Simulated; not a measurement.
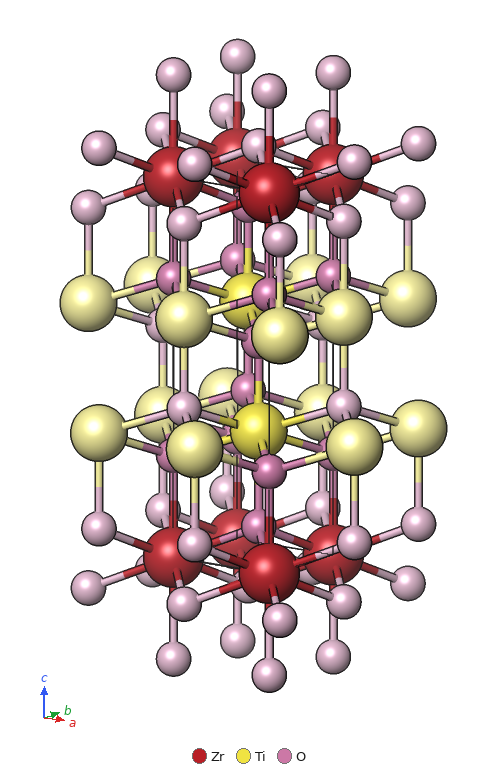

Drawn in the ball-and-stick manner and seen slightly off an axis. The conventional unit cell is drawn as a box. Outside the box, the atoms bonded to those within are drawn, in fainter colours.

ZrTi$_{2}$O$_{6}$, space group P-3m1 (No. 164), a = 3.520 Å, b = 3.520 Å, c = 8.395 Å, α = 90.00°, β = 90.00°, γ = 120.00°. It goes back to a structure type filled with these elements by a generator (whether the compound takes this form wasn't checked). Earlier steps of the study, as a rule a relaxation of our own, may have changed the cell and positions, so they can lie some per cent off the listed ones. It was the input of a calculation with the program.

This one geometry was computed with an electronic-structure code (DFT, plane waves, PAW) at three levels of theory: PBE, r2SCAN and PBE+U (U_eff = 4.00 eV on Ti d).

> Which level gives the highest pressure at this volume, and what does that say about its equilibrium volume?

Highest: PBE+U (U_eff = 4.00 eV on Ti d) (2.6 GPa), which points to the largest equilibrium volume. Lowest, with the smallest volume: r2SCAN (-5.2 GPa). Levels within 0.5 GPa of each other can't be told apart.

> How does the band gap change with the level of theory?

PBE: a gap of 1.57 eV, indirect; r2SCAN: a gap of 1.92 eV, indirect; PBE+U (U_eff = 4.00 eV on Ti d): a gap of 2.32 eV, indirect.

> Collect the results in a table.

| level | cutoff (eV) | k-mesh of the run's cell | gap (eV) | pressure (GPa) |
| --- | --- | --- | --- | --- |
| PBE | 420 | 12×12×4 | 1.57 | 0.0 |
| r2SCAN | 500 | 12×12×4 | 1.92 | -5.2 |
| PBE+U (U_eff = 4.00 eV on Ti d) | 420 | 12×12×4 | 2.32 | 2.6 |

Gaps are taken on the k-mesh, the band path or extra points of each run.

Wall time of the runs with 9 atoms in the input: PBE single point, 4.9 min; PBE+U single point, 5.5 min; r2SCAN single point, 6.6 min. They ran on one thread of Intel Xeon at 2.5 GHz (Skylake/Cascade Lake). Launch command: `dft run input.yaml --threads 1 --pin off --max-ram 2560MiB --backend cpu --events-out ev --progress --plain --runs-dir out`. The times give a sense of scale, and aren't a controlled comparison. The hosts were shared, so the times are rough. The program was a development build.
